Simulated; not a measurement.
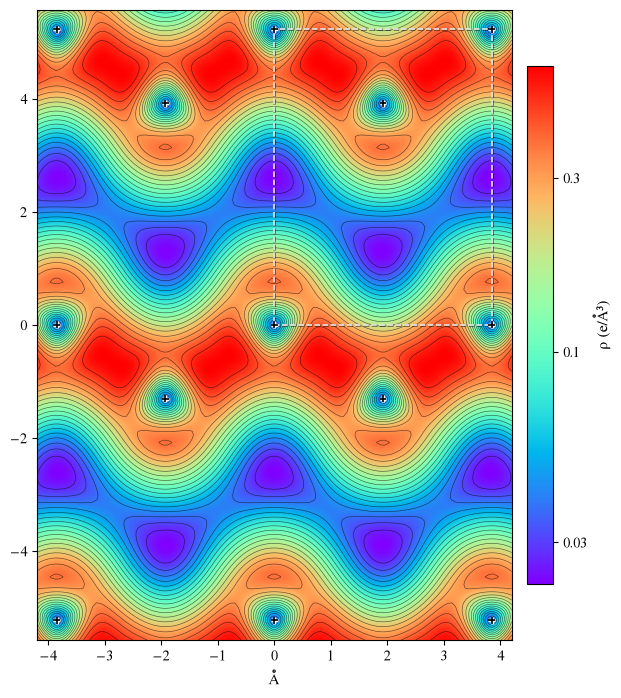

The valence charge density (pseudo) on a plane through atoms (crosses mark nuclei in the plane).

Computed with DFT, HSE06, plane waves, PAW.

Candidates:
A. GaN, a = 3.18 Å, b = 3.18 Å, c = 5.34 Å, α = 90.00°, β = 90.00°, γ = 120.00°. Space group P6₃mc; started from the wurtzite prototype, which need not be the ambient phase; changed on purpose from its base cell (uniaxial z strain +3.0%); computed pressure about −6 GPa in this cell.
B. InAs, a = 4.31 Å, b = 4.31 Å, c = 7.15 Å, α = 90.00°, β = 90.00°, γ = 120.00°. Space group P6₃mc; started from the wurtzite prototype, which need not be the ambient phase; changed on purpose from its base cell (uniaxial z strain +1.0%).
C. Si, a = 3.85 Å, b = 3.85 Å, c = 5.23 Å, α = 90.00°, β = 90.00°, γ = 90.00°. Space group I4₁/amd; started from the diamond prototype, which need not be the ambient phase; changed on purpose from its base cell (uniaxial z strain -4.0%); computed pressure about 4 GPa in this cell.

**Which system is this?**

Candidate C: Si on the (010) plane of the conventional cell, which holds Si. Si–Si (2.33 Å): ρ is about 0.6 e/Å³ halfway.

Time and hardware: 3 timed runs behind this (HSE06 single point; inputs of 2 to 4 atoms) took 23 to 73 s of wall time each, on one NVIDIA H100 GPU, with 2 threads of AMD EPYC 7R13 (Zen 3). The hosts were shared, and the program was a development build.
